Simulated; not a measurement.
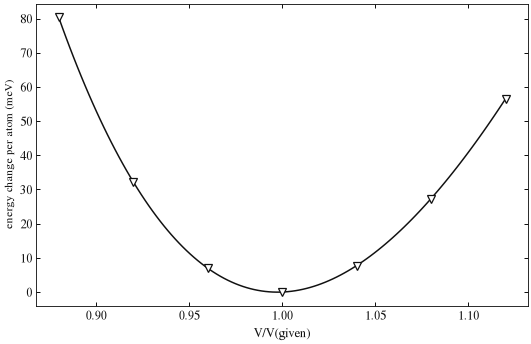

Plotted: energy change per atom against V/V(given) for As, space group P6_3/mmc (No. 194).

The given structure:
```cif
data_structure
_symmetry_space_group_name_H-M 'P 1'
_symmetry_Int_Tables_number 1
_cell_length_a 2.9942
_cell_length_b 2.9942
_cell_length_c 10.1466
_cell_angle_alpha 90.000
_cell_angle_beta 90.000
_cell_angle_gamma 120.000
_cell_volume 78.78
loop_
_atom_site_label
_atom_site_type_symbol
_atom_site_fract_x
_atom_site_fract_y
_atom_site_fract_z
_atom_site_occupancy
As1 As 0.00000 0.00000 0.00000 1
As2 As 0.00000 0.00000 0.50000 1
As3 As 0.33333 0.66667 0.25000 1
As4 As 0.66667 0.33333 0.75000 1
```

Computed with an electronic-structure code: plane-wave DFT, scalar-relativistic PAW made under PBE with cores redone for the functional, no dispersion; the given relaxed cell is scaled uniformly, energy at zero smearing counts from the unscaled cell, pressure at the given Fermi-Dirac smearing is positive in compression. Level: RPBE, no spin polarisation.

```tsv
setting	value
wave cutoff	420 eV
smearing width	0.1 eV
k mesh	14×14×4
```

V(given) is 19.69 Å³/atom.

### How stiff is the solid, and where is its volume at rest?

A third-order Birch–Murnaghan fit gives V0 = 19.65 Å³/atom, B0 = 75.4 GPa and B′ = 4.4.

Timing: 7 timed runs behind this (RPBE equation of state; inputs of 4 atoms) took 1.4 to 2.2 s of wall time each (median 1.6 s), on 2 threads of AMD EPYC 9R45 (Zen 5). The hosts were shared, so the times are rough. The program was a development build.
